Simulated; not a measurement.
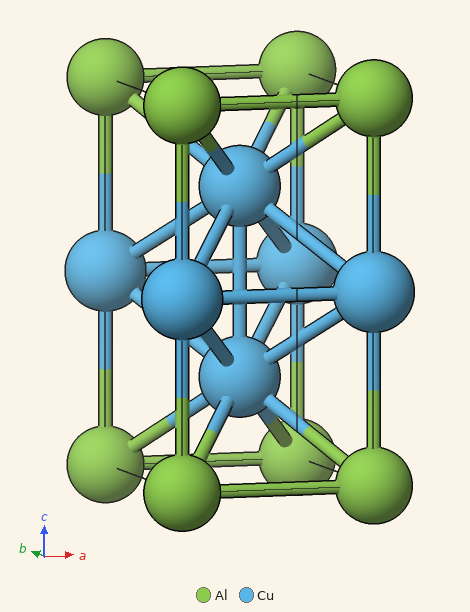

Crystal structure, ball-and-stick style, seen slightly off an axis. The frame is the conventional unit cell; atoms at its boundary are shown with their periodic copies. Cell: a = 2.75 Å, b = 3.44 Å, c = 5.33 Å, α = 90.00°, β = 90.00°, γ = 90.00°.

The initial geometry was a structure type filled with these elements by a generator (whether the compound takes this form wasn't checked). Earlier steps of the study, as a rule a relaxation of our own, may have changed the cell and positions, so they can lie some per cent off the listed ones. The program was used for an electronic-structure calculation on it.

What structure is drawn here?

Chemical formula AlCu3. The structure has Pmmm (No. 47) symmetry and a primitive orthorhombic lattice. In the cell are 1 Al, 3 Cu, which makes 1 formula unit. Al is linked to ten Cu and two Al in a distorted cuboctahedral arrangement (about 2.6 to 2.7 Å to Cu, 2.7 Å to Al). Cu takes two kinds of site: 2t with eight Cu and four Al in a distorted cuboctahedral arrangement (about 2.6 to 2.7 Å to Cu, 2.6 Å to Al); 1c with ten Cu and two Al in a distorted cuboctahedral arrangement (about 2.6 to 2.7 Å to Cu, 2.7 Å to Al). The bonds build a three-dimensional framework.

Method used: unnamed code, DFT PBE, scalar-relativistic, plane waves, PAW. It ran with E_cut = 420 eV, k-point mesh 18×12×10, Gaussian smearing of 0.1 eV, no spin polarisation.

Metal or not?

No gap: in this calculation bands cross the Fermi level.

How charged are the atoms, by the Bader scheme?

Al +1.27 e; Cu -0.55 to -0.18 e.

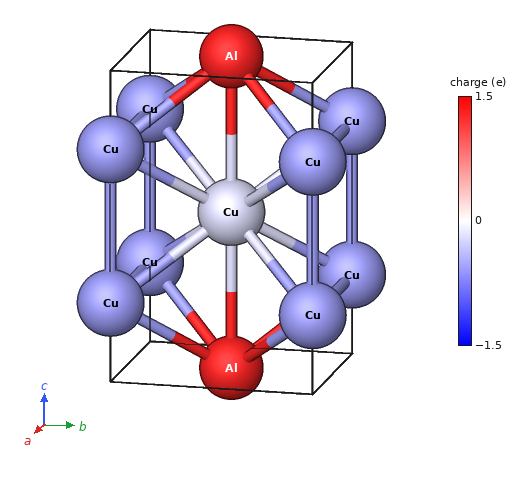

The atoms coloured by those charges. The run's cell of 4 atoms is drawn, so axes and origin can differ from the first picture.

Can this geometry be taken as optimised?

Yes. All forces vanish to within 0.01 eV/Å. The pressure is 0.0 GPa, close to zero.

The PBE single point behind this (4 atoms in its input) took 80 s on one thread of Intel Xeon 6975P-C (Granite Rapids), with a peak memory of 1.1 GiB. Command: `dft run input.yaml --threads 1 --pin off --max-ram 2560MiB --backend cpu --events-out ev --progress --plain --runs-dir out`. The host was shared, and the program was a development build.
